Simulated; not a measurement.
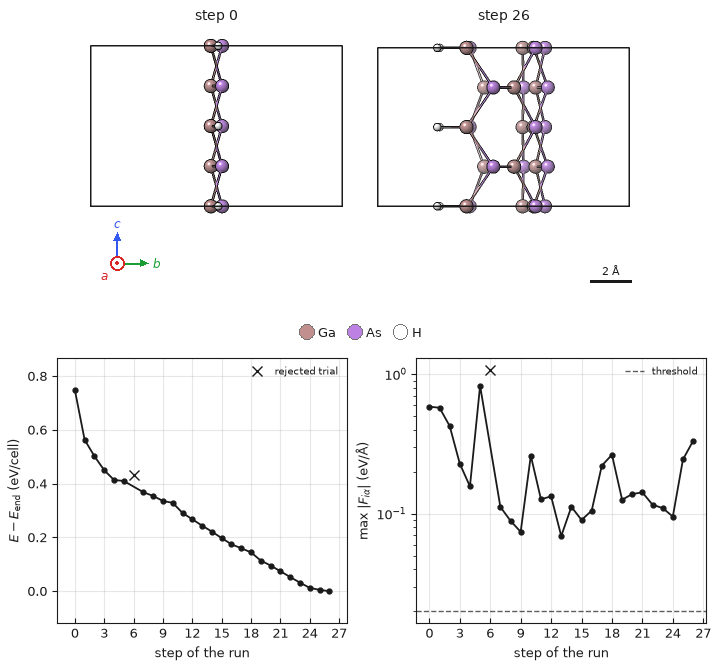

First and last geometry of a relaxation of a wire of composition Ga3As3H, with the history of the run. A ball-and-stick model of the 2 repeat of the cell, with the vacuum cut short, seen along the a axis.

Case: zigzag ribbon, 6 formula units a period, edges capped with H, edge spins opposed.

Computed with DFT PBEsol, scalar-relativistic, plane waves, PAW.

Input file:
```yaml
crystal:
  lattice:
    - [30.4, 0.0, 0.0]
    - [0.0, 9.9, 0.0]
    - [0.0, 0.0, 3.9904494909]
  atoms:
    - { symbol: Ga, position: [0.233950662, 0.4717672392, 0.5] }
    - { symbol: Ga, position: [0.3476293012, 0.4717672392, 0.0] }
    - { symbol: Ga, position: [0.4613079404, 0.4717672392, 0.5] }
    - { symbol: Ga, position: [0.5749865796, 0.4717672392, 0.0] }
    - { symbol: Ga, position: [0.6886652188, 0.4717672392, 0.5] }
    - { symbol: Ga, position: [0.802343858, 0.4717672392, 0.0], spin: -1.0 }
    - { symbol: As, position: [0.1960577823, 0.5282327608, 0.0], spin: 1.0 }
    - { symbol: As, position: [0.3097364215, 0.5282327608, 0.5] }
    - { symbol: As, position: [0.4234150607, 0.5282327608, 0.0] }
    - { symbol: As, position: [0.5370936999, 0.5282327608, 0.5] }
    - { symbol: As, position: [0.6507723391, 0.5282327608, 0.0] }
    - { symbol: As, position: [0.7644509783, 0.5282327608, 0.5] }
    - { symbol: H, position: [0.852532353, 0.5091610658, 0.0] }
    - { symbol: H, position: [0.147467647, 0.4920298204, 0.0] }
basis:
  ecutwfc: 420
kpoints:
  mp_grid: { grid: [1, 1, 14] }
hamiltonian:
  xc: pbesol
scf:
  occupations: { method: gaussian, width: 0.05 }
  lower_state_search: "off"
output:
  forces: true
  stress: true
  eigenvalues: true
  populations: true
  write_density: true
  write_potential: true
  elf: true
  volumetric_format: npy
magnetization:
  spin_polarized: true
relax:
  adjacent_minimum: "off"
  f_tol: 0.02
  max_steps: 45
  cell: { fix: [a, b, alpha, beta, gamma], stress_tol: 0.03 }
```

Launched with:
```bash
dft run input.yaml --threads 4 --pin off --max-ram 11264MiB --backend cpu --events-out ev --progress --plain --runs-dir out
```

Question: Read the history and describe the run.

Answer: The run was cut off at its time limit before the relaxation converged, so the last structure is only a point on the way. The largest move relative to the centre of the atoms is that of H13, 4.20 Å. By element the largest moves are H 4.20 Å, Ga 2.18 Å, As 2.16 Å. Along the periodic axis the drawn cell goes c 7.981 → 7.882 Å (−1.2 %). Among the contacts that change: Ga1–As7 2.371 → 2.414 Å, Ga1–As8 2.371 → 2.377 Å, Ga5–As12 2.371 → 2.365 Å, As7–H14 1.520 → 1.524 Å. Bond angles that change, for instance: Ga1–As7–H14 114.6° → 101.6°, Ga5–As12–Ga6 114.6° → 106.1°, As12–Ga6–H13 114.6° → 122.2°. After 25 accepted moves (26 points after the start) the energy has fallen by 0.749 eV per cell of the calculation. The largest force component goes from 0.58 to 0.33 eV/Å. The line search rejected the trial step at point 6 of the run, counted from 0. The program noted that the starting moments weren't kept. Cost: 29 min on 4 threads of Intel(R) Xeon(R) 6975P-C (Granite Rapids), with other jobs on the host, peak memory 3.7 GiB.
